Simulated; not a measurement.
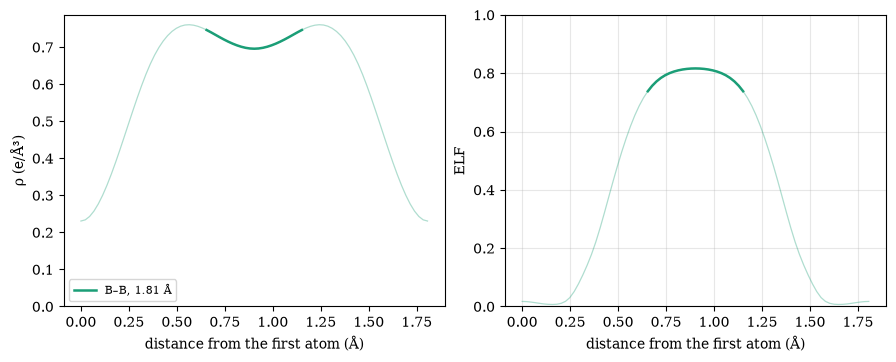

Figure 1: B. Valence charge density (pseudo) and ELF along straight lines between neighbouring atoms. Thin, pale parts lie inside the atomic spheres.

Space group Pm-3m; set up as B, simple cubic; a generated structure, not necessarily the stable one; changed on purpose from its base cell (volume × 0.88); computed pressure about 38 GPa in this cell; computed without spin polarisation.

Theory: DFT, r2SCAN, plane waves (500 eV) with PAW, scalar-relativistic.

Core electrons are frozen (PAW), and the valence fields are smoothed inside the atomic spheres.

> What can be read from the curves?

B–B (1.81 Å): ρ at the midpoint is about 0.7 e/Å³; the ELF peaks at about 0.80 between the atoms.

The r2SCAN equation of state behind this took 4.2 s of wall time on one thread of Intel Xeon Platinum 8259CL (Skylake/Cascade Lake). The host was shared, and the program was a development build.
